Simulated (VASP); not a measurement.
# What a change does: geometry relaxation on Ni

System: Ni (Im-3m, 1 atom in the cell).
Method of run 1: Kohn-Sham DFT of a periodic cell, PBEsol, VASP PAW PBE potentials, recommended, spin-polarised (VASP 6.6.1).

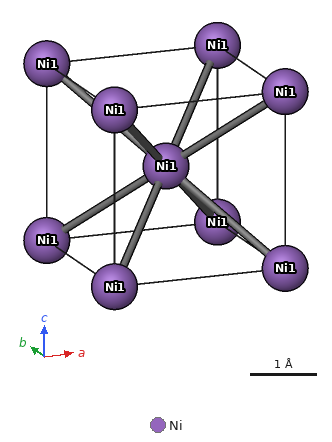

The structure as given in the input (ball-and-stick view of the cell 2 times as large as that of the calculation, set on its symmetry axes, seen slightly off an axis; atoms are numbered from 1 in the order of the input).

## INCAR, run 1
```
  PREC = Accurate
  ENCUT = 600
  EDIFF = 1E-7
  ISMEAR = 0
  SIGMA = 0.1
  LREAL = F
  LASPH = T
  NELM = 100
  ALGO = Normal
  ISIF = 3
  LWAVE = F
  LCHARG = F
  ISPIN = 2
  MAGMOM = 1
  LORBIT = 11
  LMAXMIX = 4
  GGA = PS
  IBRION = 2
  NSW = 90
  EDIFFG = -0.005
```

## KPOINTS, run 1
```
Automatic mesh
0
Gamma
  20 20 20
```

## POSCAR, run 1
```
Ni
1.0
   -1.3967612200      1.3967612200      1.3967612200
    1.3967612200     -1.3967612200      1.3967612200
    1.3967612200      1.3967612200     -1.3967612200
Ni
1
Direct
    0.0000000000      0.0000000000      0.0000000000
```

Launched with:
```bash
cat potpaw_PBE.64/Ni/POTCAR > POTCAR
mpirun -np 1 vasp_std > vasp.out
```

Hardware: 1 thread of Intel Xeon (Sapphire Rapids), 64 GiB of memory available, shared host.

## OSZICAR and lines of OUTCAR (run 1)
```
N       E                     dE             d eps       ncg     rms          rms(c)
DAV:   1     0.279734204356E+02    0.27973E+02   -0.52570E+03 10468   0.143E+03
DAV:   2    -0.639433156873E+01   -0.34368E+02   -0.32798E+02 10386   0.180E+02
DAV:   3    -0.715289122303E+01   -0.75856E+00   -0.75148E+00 11388   0.326E+01
DAV:   4    -0.715978352609E+01   -0.68923E-02   -0.68906E-02 11272   0.282E+00
DAV:   5    -0.715995084054E+01   -0.16731E-03   -0.16731E-03 11476   0.410E-01    0.103E+01
DAV:   6    -0.638935937220E+01    0.77059E+00   -0.16609E+01 11162   0.627E+01    0.591E+00
DAV:   7    -0.604563806580E+01    0.34372E+00   -0.28446E+00 11238   0.241E+01    0.187E+00
[...]
DAV:   1    -0.632999744214E+01   -0.30455E+00   -0.44059E+00 11028   0.351E+01    0.454E+00
DAV:   2    -0.613301088249E+01    0.19699E+00   -0.42184E+00 11222   0.282E+01    0.229E+00
DAV:   3    -0.604381451453E+01    0.89196E-01   -0.61066E-01 10984   0.120E+01    0.804E-01
DAV:   4    -0.603808830529E+01    0.57262E-02   -0.45974E-03 11804   0.613E-01    0.383E-01
DAV:   5    -0.603743671569E+01    0.65159E-03   -0.24028E-03 13180   0.389E-01    0.108E-01
DAV:   6    -0.603742865548E+01    0.80602E-05   -0.14089E-05 11750   0.406E-02    0.704E-02
DAV:   7    -0.603743892739E+01   -0.10272E-04   -0.10645E-05 11714   0.496E-02    0.818E-03
DAV:   8    -0.603743907719E+01   -0.14981E-06   -0.42909E-07 10780   0.704E-03    0.122E-03
DAV:   9    -0.603743906178E+01    0.15412E-07   -0.23055E-08  5272   0.145E-03
   3 F= -.60374391E+01 E0= -.60335966E+01  d E =-.117342E-01  mag=     0.5377
[... from OUTCAR:]
  free energy    TOTEN  =        -6.03743906 eV
  energy without entropy =       -6.02975411  energy(sigma->0) =       -6.03359658
 E-fermi :   9.6167     XC(G=0): -13.6649     alpha+bet :-17.1224
  free  energy   TOTEN  =        -6.0374390618 eV
  energy  without entropy=       -6.0297541077  energy(sigma->0) =       -6.03359658
```

For run 2 the input was changed thus:
```diff
-  ISPIN = 2
-  MAGMOM = 1
-  LORBIT = 11
-  LMAXMIX = 4
```

How does run 2 compare with run 1?

With the same functional and potentials, run 2 lies 6.3 meV per atom higher. The volume per atom goes from 10.46 to 10.37 Å³. The SCF takes 46 iterations over all geometry steps against 31. On the same kind of shared host run 2 took about 0.65 times as long.

## OSZICAR and lines of OUTCAR (run 2)
```
N       E                     dE             d eps       ncg     rms          rms(c)
DAV:   1     0.257823218020E+02    0.25782E+02   -0.56729E+03  4648   0.170E+03
DAV:   2    -0.668905910042E+01   -0.32471E+02   -0.31503E+02  4685   0.179E+02
DAV:   3    -0.718997978605E+01   -0.50092E+00   -0.49918E+00  5131   0.294E+01
DAV:   4    -0.719488311524E+01   -0.49033E-02   -0.49027E-02  5059   0.262E+00
DAV:   5    -0.719500575413E+01   -0.12264E-03   -0.12264E-03  5040   0.368E-01    0.101E+01
DAV:   6    -0.639259556810E+01    0.80241E+00   -0.18430E+01  4823   0.700E+01    0.580E+00
DAV:   7    -0.603430799480E+01    0.35829E+00   -0.31499E+00  4851   0.270E+01    0.163E+00
[...]
DAV:   6    -0.603108710704E+01   -0.15009E-06   -0.17279E-08  2316   0.228E-03    0.762E-05
DAV:   7    -0.603108710577E+01    0.12683E-08   -0.13068E-09  2307   0.405E-04
   5 F= -.60310871E+01 E0= -.60268734E+01  d E =-.227004E-06
       N       E                     dE             d eps       ncg     rms          rms(c)
DAV:   1    -0.603114887333E+01   -0.61766E-04   -0.96423E-04  4778   0.540E-01    0.651E-02
DAV:   2    -0.603110939200E+01    0.39481E-04   -0.90404E-04  4822   0.462E-01    0.312E-02
DAV:   3    -0.603109089128E+01    0.18501E-04   -0.13816E-04  4787   0.190E-01    0.907E-03
DAV:   4    -0.603108948115E+01    0.14101E-05   -0.22840E-06  5601   0.121E-02    0.127E-03
DAV:   5    -0.603108943506E+01    0.46089E-07   -0.16877E-08  2402   0.173E-03
   6 F= -.60310894E+01 E0= -.60268807E+01  d E =-.255629E-05
[... from OUTCAR:]
  free energy    TOTEN  =        -6.03108944 eV
  energy without entropy =       -6.02267189  energy(sigma->0) =       -6.02688066
 E-fermi :   9.6628     XC(G=0): -13.7182     alpha+bet :-17.2699
  free  energy   TOTEN  =        -6.0310894351 eV
  energy  without entropy=       -6.0226718857  energy(sigma->0) =       -6.02688066
```

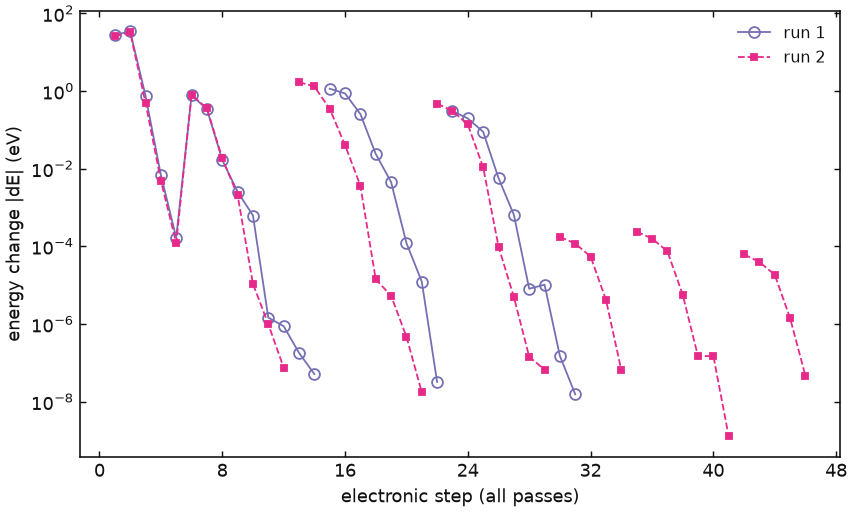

Convergence of the two runs: energy change |dE| against the electronic step. A break in a curve parts two SCF passes. Run 1 takes 31 steps in all, and run 2 takes 46.

## The two runs side by side

```tsv
quantity	run 1	run 2
outcome	converged	converged
free energy per atom (eV)	−6.0374	−6.0311
energy per atom, smearing taken to zero (eV)	−6.0336	−6.0269
gap on the mesh (eV)	0.00	0.00
net moment of the cell (μB)	0.54	–
pressure (GPa)	−0.04	0.01
volume per atom (Å³)	10.46	10.37
largest force (eV/Å)	0.000	0.000
SCF iterations	31	46
irreducible k-points	256	256
```

For run 2: The run has no spin polarisation, so a magnetic state may lie lower.

Timing: of two timed runs behind this (PBEsol cell relaxation), the shorter took 55 s of wall time and the longer 84 s, on one MPI rank of Intel Xeon Platinum 8488C (Sapphire Rapids). The machines were shared, so the times are rough.
